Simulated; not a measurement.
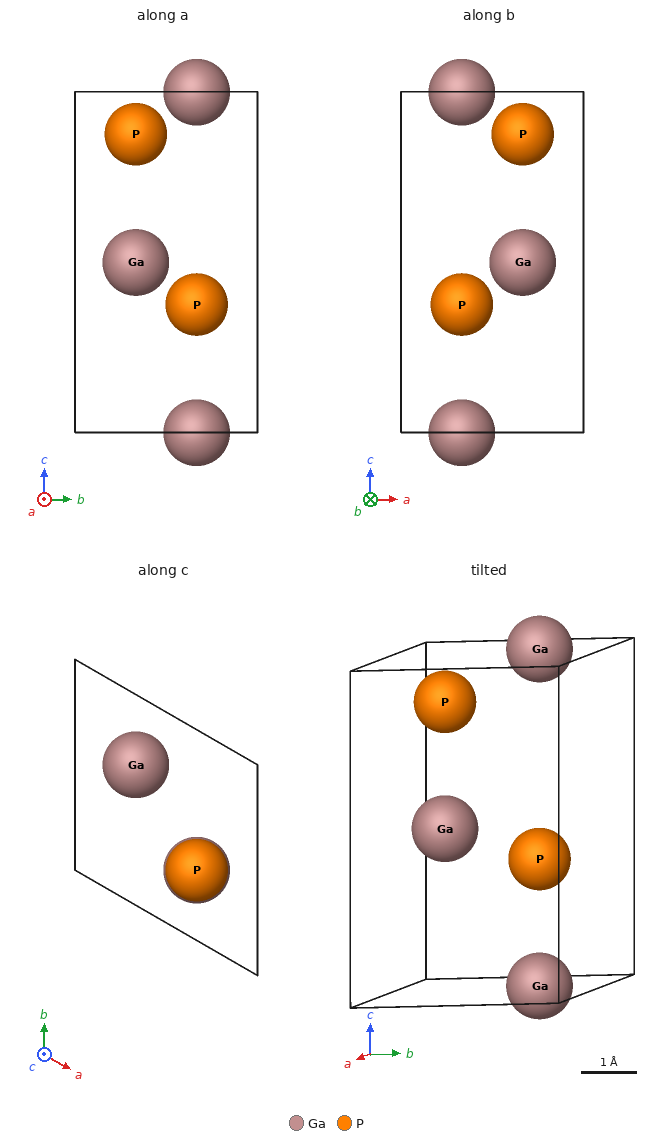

We look at a spheres-only model of the crystal along the a axis, along the b axis, along the c axis and slightly off an axis. The lines enclose the conventional unit cell; boundary atoms appear with their images.

Lattice parameters: a = 3.842 Å, b = 3.842 Å, c = 6.210 Å, α = 90.00°, β = 90.00°, γ = 120.00°.

### Reconstruct the structure as a table of Wyckoff sites.

Space group P6_3mc (No. 186).
```tsv
atom	site	x	y	z
Ga	2b	0.3333	0.6667	0.9992
P	2b	0.3333	0.6667	0.3758
```

The structure was taken from a structure type filled with these elements by a generator (whether the compound takes this form wasn't checked). The cell was then strained or its atoms displaced on purpose. The program was used for an electronic-structure calculation on it.

Time and hardware: the HSE06 single point behind this (4 atoms in its input) took 76 s on one NVIDIA H100 GPU, with 2 threads of AMD EPYC 7R13 (Zen 3). The host was shared with other jobs. The program was a development build.
